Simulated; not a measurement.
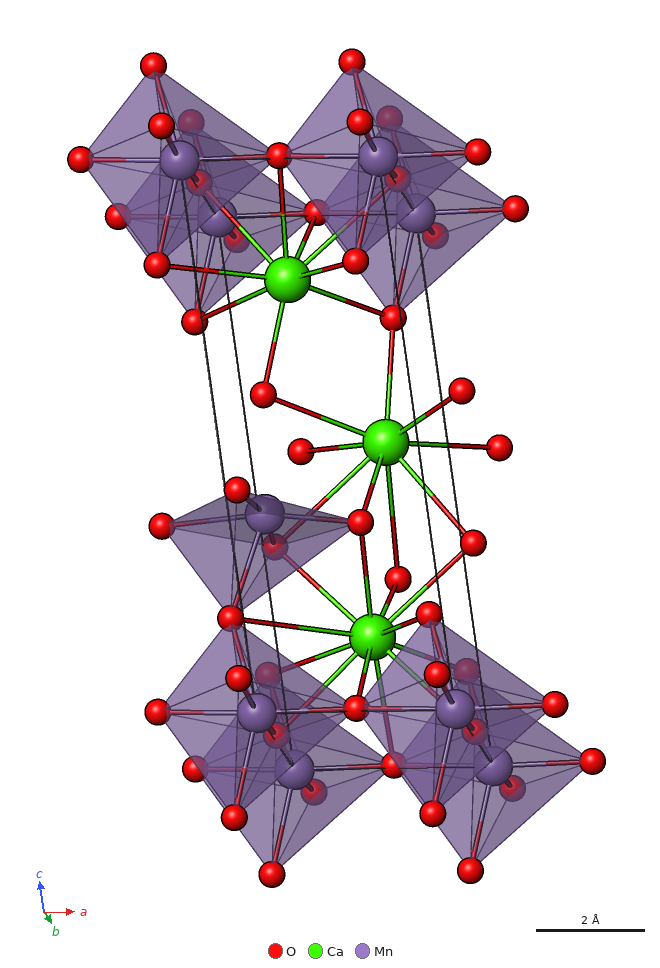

Polyhedral representation of a periodic structure, projected from a general direction. The parallelepiped is the unit cell. Some neighbours outside the box are added.

- The formula is Ca₃Mn₂O₇.
- No symmetry beyond translations is left (P1).
- Cell content 3 Ca, 2 Mn, 7 O; Z = 1.

The model is a known structure type with the cell strained and the atoms shaken on purpose; its atoms and cell weren't optimised. The program was used for an electronic-structure calculation on it.

At this level of theory the cell isn't at rest (force components up to 2.0 eV/Å), so its distances can differ from those at equilibrium, the more so the softer the solid.

Timing: the run behind this (12 atoms in its input) took 65 s (wall time) on 2 threads (processor not recorded). The program was a development build.
